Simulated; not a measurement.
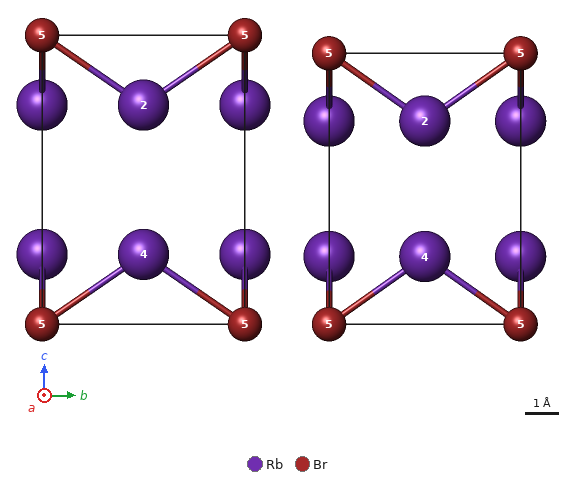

Two geometries of solid Rb4Br (a generated structure, set up in P4/mmm), drawn at one scale. One is the start of a relaxation, the other its converged end. Style: ball-and-stick. Shown: the cell of the calculation, along the a axis.

Level of theory: DFT PBE, scalar-relativistic, plane waves, PAW. Settings: plane-wave cutoff 420 eV; k-point mesh 6 × 6 × 6; occupations gaussian; smearing width 0.1 eV; no spin polarisation; cell and atoms relaxed; force threshold 0.01 eV/Å; at most 80 steps.

> Which geometry has the lower energy?

The left one is the relaxed one. After 4 accepted moves (5 points after the start) the energy has fallen by 0.159 eV per cell of the calculation. Largest force component: 0.029 eV/Å at the start, 0.0013 eV/Å at the end. The pressure goes from 1.01 to 0.00 GPa. The SCF was repeated once at an unchanged geometry on a basis and grid sized afresh for the cell, which shifted the energy by 0.4 meV per cell of the calculation at most. The largest moves relative to the cell, 0.075 Å, are those of Rb atoms. Br stays in place. Cell: a = b 5.913 → 6.262 Å (+5.9 %), c 8.362 → 8.920 Å (+6.7 %). Volume +19.6 %. Among the contacts that change: Br–Rb 3.621 → 3.801 Å. The space group stays P4/mmm (No. 123).

Cost: the PBE cell relaxation behind this (5 atoms in its input) took 1.8 min on one thread of Arm Neoverse V2, with a peak memory of 0.62 GiB. Launch command: `dft run input.yaml --threads 1 --pin off --max-ram 2048MiB --backend cpu --events-out ev --progress --plain --runs-dir out`. The host was shared, so the time is rough. The program was a development build.
